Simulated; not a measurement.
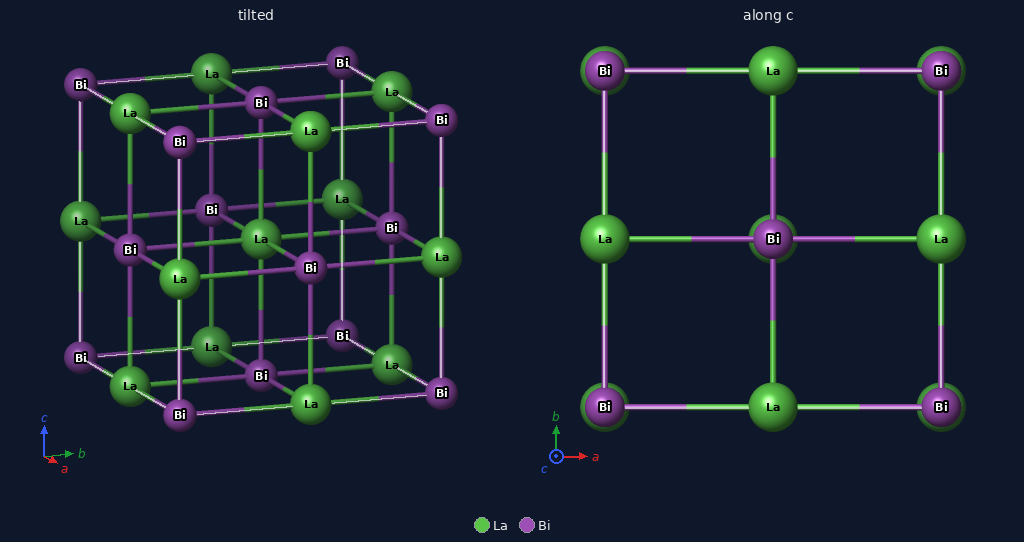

Drawn in the ball-and-stick manner and seen slightly off an axis and along the c axis. The frame is the conventional unit cell; atoms at its boundary are shown with their periodic copies. Cell: a = 6.66 Å, b = 6.66 Å, c = 6.66 Å, α = 90.00°, β = 90.00°, γ = 90.00°.

Its origin is a structure type known for this compound. Earlier steps of the study may have refined or changed the cell and positions. An electronic-structure calculation with the program was run on it.

> Characterise what is shown.

It has the composition LaBi. The structure has Fm-3m (No. 225) symmetry and a face-centred cubic lattice. The arrangement is known as rock salt (NaCl type). In the cell are 4 La, 4 Bi, which makes 4 formula units. Each La atom is coordinated by six Bi in an octahedral arrangement at about 3.3 Å. The coordination shell of Bi holds six La in an octahedral arrangement at about 3.3 Å. The bonds build a three-dimensional framework.

Method used: DFT r2SCAN, scalar-relativistic, plane waves, PAW. It ran with an energy cutoff of 500 eV, k-points about 0.16 Å⁻¹ apart, Gaussian smearing of 0.05 eV, no spin polarisation.

> How large a gap does the method give, if there is one?

No gap: in this calculation bands cross the Fermi level.

> Give the Bader charge of each element.

La +1.57 e; Bi -1.57 e.

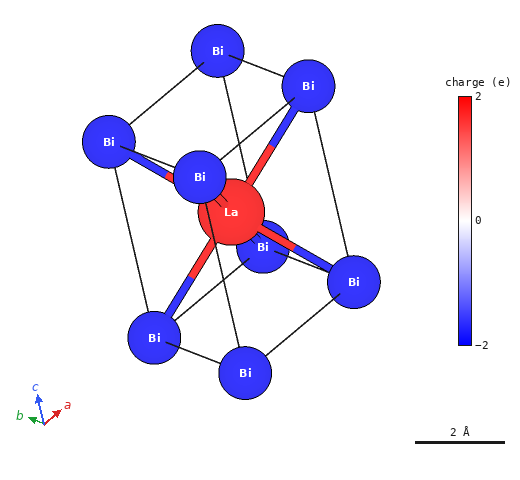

The atoms coloured by those charges. The run's cell of 2 atoms is drawn, so axes and origin can differ from the first picture.

> Is the structure relaxed at this level of theory?

Yes. All forces vanish to within 0.01 eV/Å. The pressure is 0.0 GPa, close to zero.

Run time: a run of the r2SCAN single point behind this (2 atoms in its input) took 22 s (wall time) on 2 threads of Arm Neoverse V1, with a peak memory of 0.61 GiB. Command: `dft run input.yaml --threads 2 --pin off --max-ram 2662MiB --backend cpu --events-out ev --progress --plain --runs-dir out`. The host was shared with other jobs. The program was a development build.
